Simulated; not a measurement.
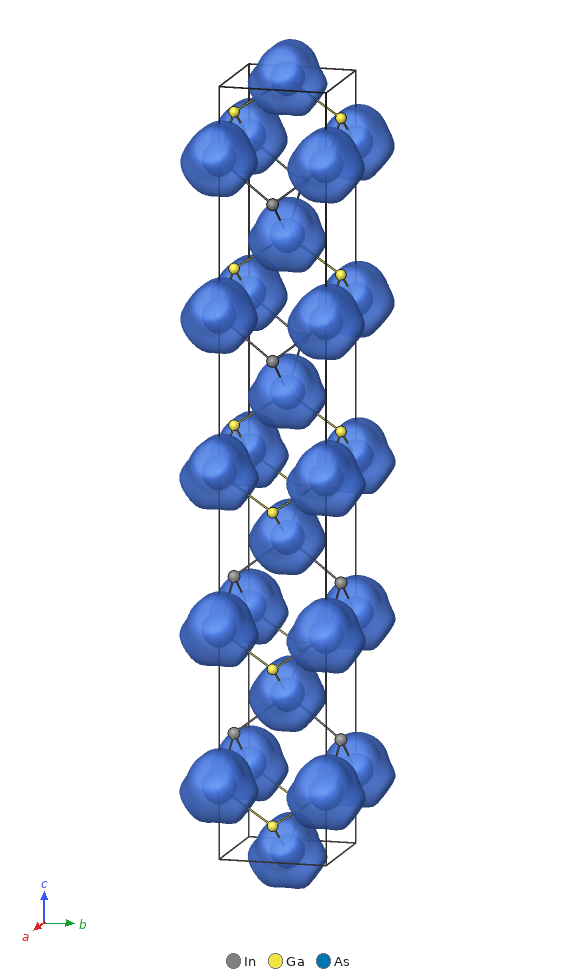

In2Ga3As5. Isosurface of the electron localisation function at 0.55 (blue), seen slightly off an axis. Core shells and regions of very low density are left out. Sticks mark near contacts.

Space group I-4m2; a structure generated by program, which may or may not match a known phase.

Level of theory: DFT PBE, scalar-relativistic, plane waves, PAW.

In a PAW calculation such maps are meaningful between the atoms, not at the nuclei.

Identify the bonds, lone pairs and shells in this picture.

Answer. The surface consists of ten regions on As in which the atom's valence shell and bonds are merged, counted in one cell of 20 atoms. Any copies at cell faces, edges or corners count once. Profiles from the grid: Ga–As (2.51 Å): the ELF peaks at about 0.80 between the atoms. In–As (2.65 Å): the ELF peaks at about 0.75 between the atoms.

How much charge does the calculation move between the atoms?

Answer. Electrons move from In and Ga towards As. Bader charges: In +0.73, Ga +0.67 and As −0.69 e.

Timing: the PBE single point behind this (10 atoms in its input) took 3.7 min (wall time) on 4 threads of Intel Xeon 6975P-C (Granite Rapids), with a peak memory of 4.6 GiB. The host was shared with other jobs. The program was a development build.
